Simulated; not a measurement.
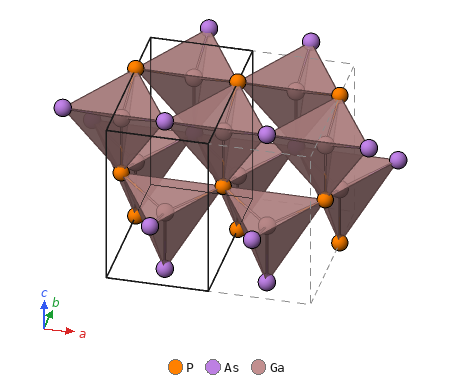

Polyhedral drawing of the structure, looking from a general direction. A 2×1×1 array of cells is drawn; the conventional unit cell has the solid edges. Some neighbours outside the box are added.

Ga$_{2}$AsP, space group Pmc2_1 (No. 26), a = 3.92 Å, b = 6.78 Å, c = 6.46 Å, α = 90.00°, β = 90.00°, γ = 90.00°.

Level of theory: DFT, r2SCAN, plane waves, PAW. Settings were a 500 eV plane-wave basis, a 6×4×4 k-point grid, Fermi-Dirac smearing of 0.02 eV, no spin polarisation.

What does the calculation say: metal or gapped?

Answer. A semiconductor at this level, with a gap of 1.36 eV, direct.

It goes back to a structure type filled with these elements by a generator (whether the compound takes this form wasn't checked). What is shown is the relaxed result from DFT, r2SCAN, plane waves, PAW.

Timing: the r2SCAN relaxation behind this (8 atoms in its input) took 93 s of wall time on 2 threads of AMD EPYC 7R13 (Zen 3), with a peak memory of 1.1 GiB. The host was shared, so the time is rough. The program was a development build.
